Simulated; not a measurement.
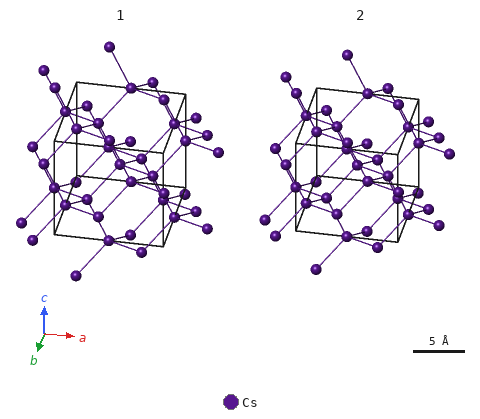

Two geometries of a crystal of Cs (built on the diamond_227 type), drawn at one scale. One is the start of a relaxation, the other its converged end. Style: ball-and-stick. Shown: the conventional cell (4 times the calculation's cell), from a free direction. Lengths and directions refer to the drawn axes.

These are results of an electronic-structure code, DFT PBEsol, scalar-relativistic, plane waves, PAW, not measurements. Set-up: plane-wave cutoff 420 eV; k-point mesh 10 × 10 × 10; occupations gaussian; smearing width 0.1 eV; no spin polarisation; cell and atoms relaxed; force threshold 0.01 eV/Å; at most 80 steps.

Q: Which geometry has the lower energy?

A: Structure 1 is the relaxed one. Case: diamond type (Fd-3m, No. 227). Over 3 accepted moves (4 points after the start) the energy falls by 36.1 meV per cell of the calculation. All forces vanish by symmetry, so only the cell relaxes. Pressure: 0.20 GPa at the start and 0.01 GPa at the end. The SCF was repeated once at an unchanged geometry on a basis and grid sized afresh for the cell, which shifted the energy by 0.6 meV per cell of the calculation at most. The atoms keep their places relative to the cell (all moves are under 0.005 Å). Cell: a = b = c 10.401 → 11.102 Å (+6.7 %). Volume +21.6 %. Among the contacts that change: Cs–Cs 4.504 → 4.807 Å. The space group stays Fd-3m (No. 227). The run took of the order of 50 core-seconds on a shared host.
